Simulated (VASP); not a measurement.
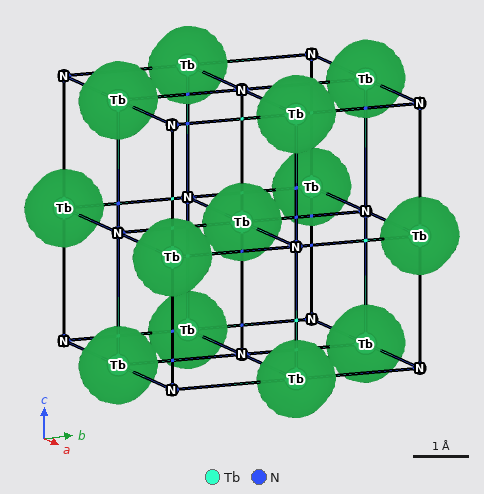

*TbN. Isosurfaces of the spin density at +1 (green) and −1 e/Å³ (red), seen slightly off an axis. Sticks mark near contacts.*

Space group Fm-3m; a generated structure, not necessarily the stable one; built by placing these elements on a known structure type; computed pressure about −3 GPa in this cell; spin-polarised.

Computed with VASP Kohn-Sham DFT of a periodic cell, r2SCAN, VASP PAW PBE potentials, recommended in VASP 6.6.1.

The density is the valence pseudo-density of a PAW calculation; it isn't the true density close to the nuclei.

```
Tb N
1.0
     4.93301    0.00000    0.00000
     0.00000    4.93301    0.00000
     0.00000    0.00000    4.93301
Tb N
4 4
Direct
  0.50000 0.00000 0.00000
  0.00000 0.50000 0.00000
  0.00000 0.00000 0.50000
  0.50000 0.50000 0.50000
  0.00000 0.00000 0.00000
  0.50000 0.50000 0.00000
  0.50000 0.00000 0.50000
  0.00000 0.50000 0.50000
```

Question: Describe the spin distribution.

Answer: The spin density sits on Tb: +5.9 μB (×4) in one cell of 8 atoms, with smaller moments on N (up to −0.06 μB): parallel moments, as they must be, since the calculation's own cell holds one magnetic site. The cell of the calculation (2 atoms) carries 6.0 μB of net spin moment. Only one sign reaches the isovalue.

Timing: the r2SCAN single point behind this (2 atoms in its input) took 4 min on one MPI rank of Intel Xeon Platinum 8259CL (Skylake/Cascade Lake). Launch command: `mpirun -np 1 vasp_std > vasp.out`. The host was shared with other jobs.
